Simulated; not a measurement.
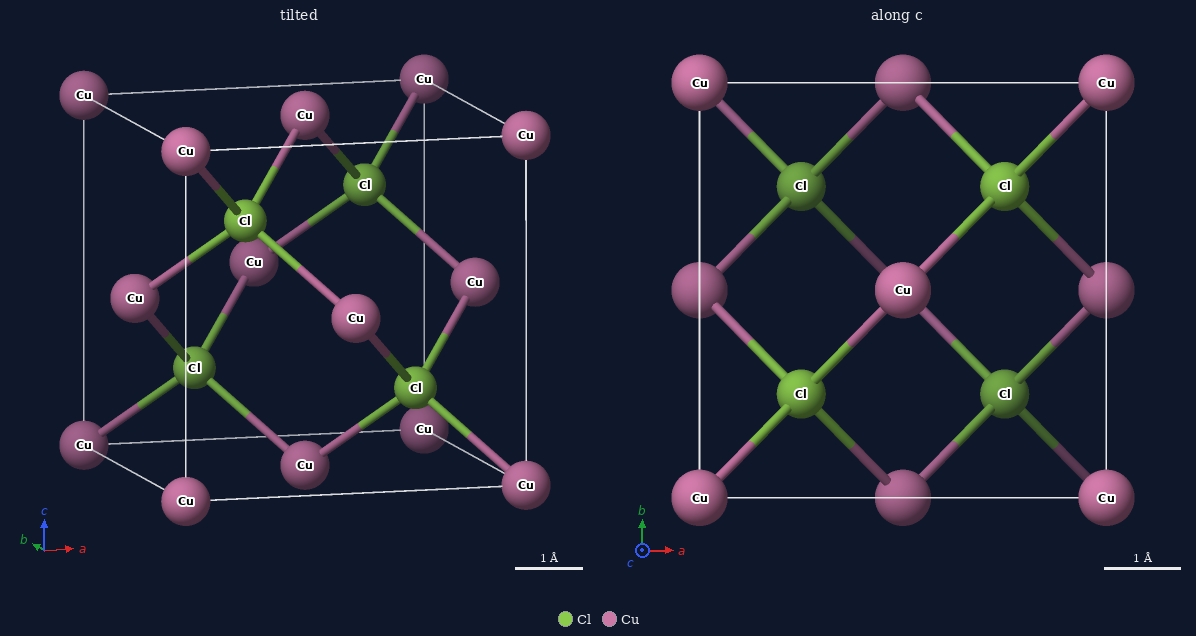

This ball-and-stick model is shown slightly off an axis and along the c axis. The frame is the drawn cell (a repeat of the simulation cell); atoms at its boundary are shown with their periodic copies.

CuCl, a = 5.358 Å, b = 5.465 Å, c = 5.358 Å, α = 90.00°, β = 90.00°, γ = 90.00°. Strictly the space group is I-4m2 (No. 119, within 0.01 Å). It is a distorted form of a face-centred cubic structure, space group F-43m (No. 216) within 0.25 Å: zinc blende (sphalerite type). The structure comes from a structure type filled with these elements by a generator (whether the compound takes this form wasn't checked). The cell was then strained or its atoms displaced on purpose. A calculation with the program used it as input.

This one geometry was computed with an electronic-structure code (DFT, plane waves, PAW) at three levels of theory: r2SCAN, HSE06 and PBE. It was relaxed with r2SCAN and then strained.

> Which level gives the highest pressure at this volume, and what does that say about its equilibrium volume?

Highest: HSE06 (1.5 GPa), which points to the largest equilibrium volume. Lowest, with the smallest volume: r2SCAN (-1.1 GPa). Levels within 0.5 GPa of each other can't be told apart.

> How does the band gap change with the level of theory?

PBE: a gap of 0.55 eV, direct; r2SCAN: a gap of 0.92 eV, direct; HSE06: a gap of 2.37 eV, direct.

> Collect the results in a table.

| level | cutoff (eV) | k-mesh of the run's cell | gap (eV) | pressure (GPa) |
| --- | --- | --- | --- | --- |
| r2SCAN | 500 | 8×8×8 | 0.92 | -1.1 |
| HSE06 | 420 | 6×6×6 | 2.37 | 1.5 |
| PBE | 420 | 8×8×8 | 0.55 | 0.9 |

Gaps are taken on the k-mesh, the band path or extra points of each run.

Wall time of the runs with 2 atoms in the input: PBE single point, 1.7 s; r2SCAN single point, 3.5 s; HSE06 single point, 30 s. They ran on 4 threads of Arm Neoverse V1. Launch command: `dft run input.yaml --threads 4 --pin off --max-ram 4608MiB --backend cpu --events-out ev --progress --plain --runs-dir out`. The times give a sense of scale, and aren't a controlled comparison. The hosts were shared, so the times are rough. The program was a development build.
